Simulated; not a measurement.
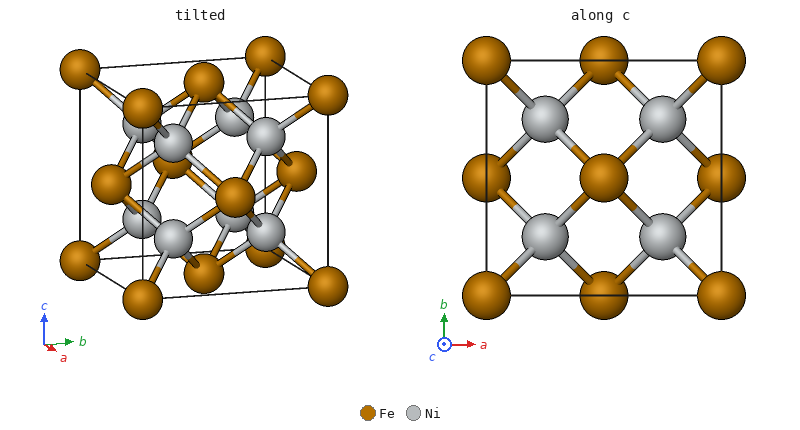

We look at a ball-and-stick model of the crystal slightly off an axis and along the c axis. The lines enclose the conventional unit cell; boundary atoms appear with their images. Cell: a = 5.41 Å, b = 5.41 Å, c = 5.41 Å, α = 90.00°, β = 90.00°, γ = 90.00°.

The structure comes from a random cell made by a generator, so it need not be a real form of the compound. Earlier steps of the study may have refined or changed the cell and positions. An electronic-structure calculation with the program was run on it.

**Caption:**

This is FeNi$_{2}$. The symmetry is that of Fm-3m (No. 225), on a face-centred cubic lattice. The prototype is fluorite (CaF₂ type). In the cell are 4 Fe, 8 Ni, which makes 4 formula units. Fe is coordinated by eight Ni in a cubic arrangement at about 2.3 Å. Each Ni has four Fe in a tetrahedral arrangement at about 2.3 Å. Some metal-metal contacts may not be counted. The bonds build a three-dimensional framework.

Run with an electronic-structure code, DFT PBE, scalar-relativistic, plane waves, PAW and these settings: a cutoff energy of 420 eV, k-points about 0.14 Å⁻¹ apart, Gaussian smearing of 0.1 eV, collinear spins.

**Which atoms carry magnetic moments in this run, and how do they order?**

The state reached is ferromagnetic. Sizes: Fe 2.7 μB and Ni 0.8 μB; net moment 4.1 μB in the run's cell of 3 atoms.

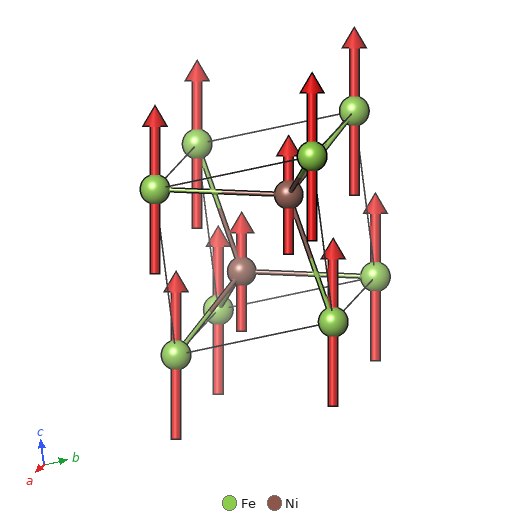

Site moments above 0.25 μB as arrows, small induced ones on non-metal atoms left out (red along the largest or up, blue against, purple across). The run's cell of 3 atoms is drawn, so axes and origin can differ from the first picture.

**Does it come out as a metal, or with a gap?**

No gap: in this calculation bands cross the Fermi level.

**What charge does Bader's analysis assign to each element?**

Fe +0.24 e; Ni -0.12 e.

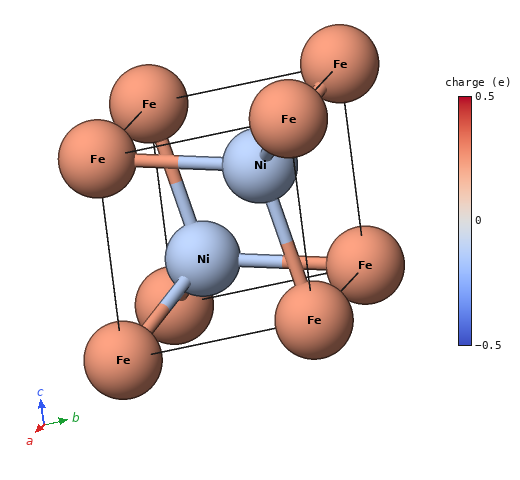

The atoms coloured by those charges. The run's cell of 3 atoms is drawn, so axes and origin can differ from the first picture.

**Are forces and stress small enough to call this relaxed?**

Yes. All forces vanish to within 0.01 eV/Å. The pressure is 0.0 GPa, close to zero.

Time and hardware: the run behind this (3 atoms in its input, 2 SCF iterations) needed 45 s of wall time on one thread of Arm Neoverse V2, with a peak memory of 0.5 GiB. Launch command: `dft run input.yaml --threads 1 --pin off --max-ram 2560MiB --backend cpu --events-out ev --progress --plain --runs-dir out`. The host was shared with other jobs. The program was a development build.
